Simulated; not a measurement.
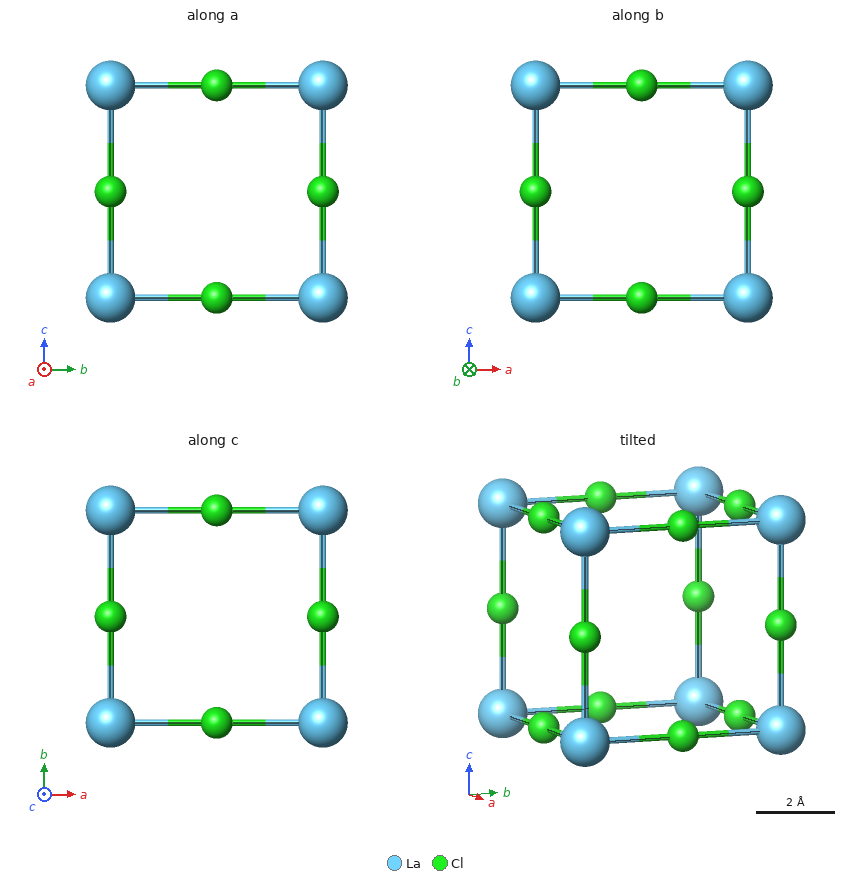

Ball-and-stick drawing of the structure, looking along the a axis, along the b axis, along the c axis and slightly off an axis. Atoms at the boundary of the conventional unit cell (the box) are drawn once for each face, edge or corner they touch.

Lattice parameters: a = 5.5150 Å, b = 5.5150 Å, c = 5.5150 Å, α = 90.000°, β = 90.000°, γ = 90.000°.

Transcribe the picture into a CIF with its space group and independent sites.

```cif
data_structure
_symmetry_space_group_name_H-M 'P m -3 m'
_symmetry_Int_Tables_number 221
_cell_length_a 5.5150
_cell_length_b 5.5150
_cell_length_c 5.5150
_cell_angle_alpha 90.000
_cell_angle_beta 90.000
_cell_angle_gamma 90.000
_cell_volume 167.74
loop_
_atom_site_label
_atom_site_type_symbol
_atom_site_symmetry_multiplicity
_atom_site_Wyckoff_symbol
_atom_site_fract_x
_atom_site_fract_y
_atom_site_fract_z
_atom_site_occupancy
La1 La 1 a 0.0000 0.0000 0.0000 1
Cl1 Cl 3 d 0.5000 0.0000 0.0000 1
```

The cell started as a structure type filled with these elements by a generator (whether the compound takes this form wasn't checked). The cell was then strained or its atoms displaced on purpose. A calculation with the program used it as input.

Time and hardware: the PBE single point behind this (4 atoms in its input) took 2.1 s of wall time on 2 threads of Arm Neoverse V2, with a peak memory of 0.41 GiB. Launch command: `dft run input.yaml --threads 2 --pin off --max-ram 2662MiB --backend cpu --events-out ev --progress --plain --runs-dir out`. The host was shared, so the time is rough. The program was a development build.
